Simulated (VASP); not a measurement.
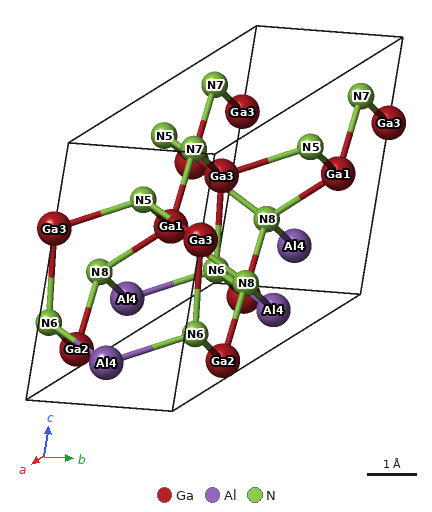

This is the input geometry for a relaxation of a crystal of AlGa3N4 (a generated structure, set up in Cm). The picture is a ball-and-stick view of the conventional cell (2 times the calculation's cell), seen slightly off an axis. Lengths and directions refer to the drawn axes.

The run lets cell and atoms move.

These are results of Kohn-Sham DFT of a periodic cell, PBEsol, VASP PAW PBE potentials, recommended in VASP, not measurements.

The input:
```
SYSTEM = AlGa3N4
ALGO     = Normal         ! electronic algorithm
EDIFF    = 1E-6           ! SCF threshold, eV
EDIFFG   = -0.01          ! ionic threshold
ENCUT    = 600            ! plane-wave cutoff, eV
GGA      = PS             ! functional
IBRION   = 2              ! ionic algorithm
ISIF     = 3              ! what is computed and relaxed
ISMEAR   = 0              ! smearing method
KPAR     = 2            
LASPH    = .True.         ! aspherical terms in the spheres
LCHARG   = .False.        ! write CHGCAR
LREAL    = .False.        ! projectors in reciprocal space
LWAVE    = .False.        ! write WAVECAR
NELM     = 60             ! most SCF steps
NSW      = 40             ! ionic steps
PREC     = Accurate       ! precision mode
SIGMA    = 0.02           ! smearing width, eV
```

Command:
```bash
cat potpaw_PBE.64/Ga_d/POTCAR potpaw_PBE.64/Al/POTCAR potpaw_PBE.64/N/POTCAR > POTCAR
mpirun -np 2 vasp_std > vasp.out
```

The structure:
```
Ga Al N
1.0
    -3.18604    0.00000    0.00000
     0.00000    5.51839    0.00000
     1.59302   -2.75919   -5.10909
Ga Al N
3 1 4
Direct
  0.75036 0.41702 0.50071
  0.25036 0.91702 0.50071
  0.00036 0.33369 0.00071
  0.50036 0.83369 0.00071
  0.55964 0.22631 0.11929
  0.05964 0.72631 0.11929
  0.80964 0.14298 0.61929
  0.30964 0.64298 0.61929
```

Predict the outcome.

The atom that moves furthest relative to the cell is N8 (0.051 Å along [−1 0 −1]). By element the largest moves are N 0.051 Å, Ga 0.022 Å, Al 0.002 Å. The volume changes by −0.9 %, with a 11.613 → 11.617 Å (0.0 %), b 3.186 → 3.178 Å (−0.3 %), c 5.518 → 5.460 Å (−1.1 %), β 118.4° → 118.0°. Among the contacts that change: Al4–N8 1.949 → 1.903 Å, Al4–N5 1.937 → 1.896 Å, Ga2–N6 1.949 → 1.960 Å, Ga3–N5 1.937 → 1.946 Å. Among the angles between lasting bonds that change: N6–Ga2–N8 108.2° → 111.8°, N6–Al4–N6 110.7° → 113.2°, Al4–N6–Al4 110.7° → 113.2°. The space group stays Cm (No. 8). Over 9 geometry steps the energy falls by 72.0 meV per cell of the calculation. Largest force component: 0.94 eV/Å at the start, 0.0078 eV/Å at the end. The pressure goes from −1.61 to 0.06 GPa.

After the run, drawn alike:

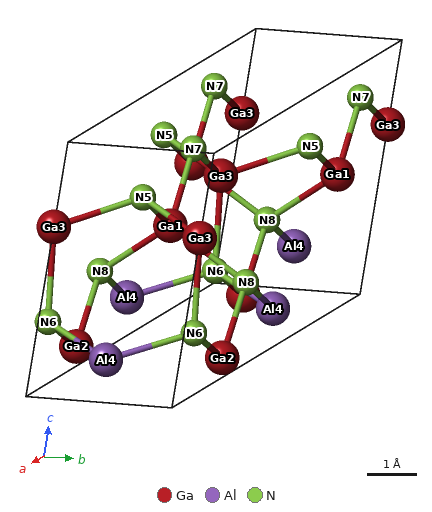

Run time: the PBEsol cell relaxation behind this (8 atoms in its input) took 3.1 min (wall time) on 2 MPI ranks of AMD EPYC 7R43 (Zen 3). The host was shared with other jobs.
